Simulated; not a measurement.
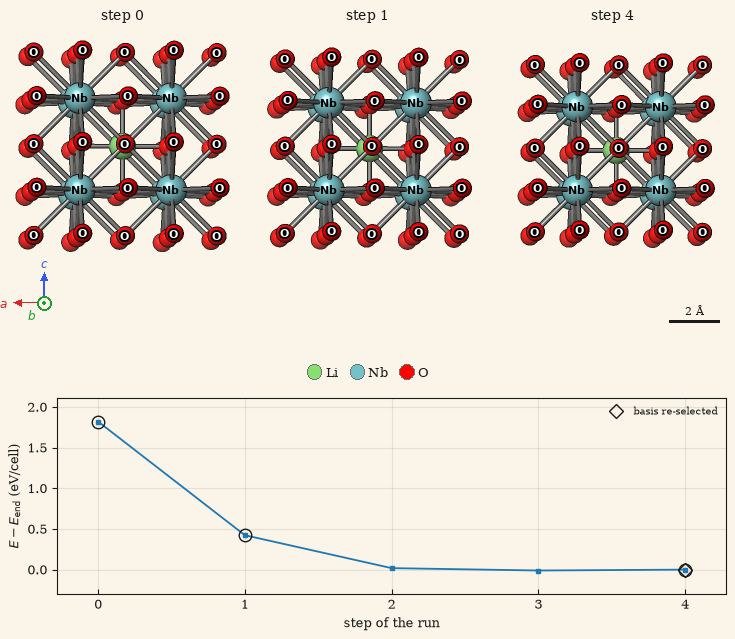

Frames of a relaxation of a crystal of LiNbO3 (built on the cubic perovskite type) (coarse preliminary run), marked on the history of the run. Style: ball-and-stick. Shown: the cell of the calculation, from a free direction.

Case: cubic perovskite type (Pm-3m, No. 221).

Level of theory: DFT r2SCAN, scalar-relativistic, plane waves, PAW. Set-up: plane-wave cutoff 500 eV; k-point mesh 6 × 6 × 6; occupations gaussian; smearing width 0.1 eV; no spin polarisation; cell and atoms relaxed; force threshold 0.04 eV/Å; at most 70 steps.

Describe the path.

The energy falls by 1.820 eV per cell of the calculation in 3 accepted moves (4 points after the start). All forces vanish by symmetry, so only the cell relaxes. The pressure goes from −35.95 to −0.22 GPa. At 1 point the geometry stayed and the basis and grid were re-selected for the new cell (energy shift of 10.8 meV per cell of the calculation at most each time). No atom moves by more than 0.005 Å relative to the cell. The drawn cell changes as follows: a = b = c 3.739 → 3.411 Å (−8.8 %); the volume changes by −24.1 %. Some distances before and after: Nb–O 2.644 → 2.412 Å, Li–O 1.869 → 1.706 Å. The space group stays Pm-3m (No. 221). Energy changes below include the shifts from bases selected anew. From step 0 to 1: volume −13.9 %, energy −1.397 eV per cell of the calculation. From step 1 to 4: volume −11.8 %, energy −0.423 eV per cell of the calculation.

| step | E − E(0), meV/atom | pressure, GPa | volume, Å³/atom | note |
| --- | --- | --- | --- | --- |
| 0 | 0.00 | -35.95 | 10.454 |  |
| 1 | -279.44 | -23.03 | 8.998 |  |
| 2 | -360.40 | 8.08 | 7.685 |  |
| 3 | -366.22 | -0.31 | 7.940 |  |
| 4 | -364.06 | -0.22 | 7.940 | same geometry, new basis |

Run time: the r2SCAN cell relaxation behind this (5 atoms in its input) needed 17 s of wall time on one thread of Intel Xeon Platinum 8488C (Sapphire Rapids), with a peak memory of 0.53 GiB. Launch command: `dft run input.yaml --threads 1 --pin off --max-ram 3072MiB --backend cpu --events-out ev --progress --plain --runs-dir out`. The host was shared, so the time is rough. The program was a development build.
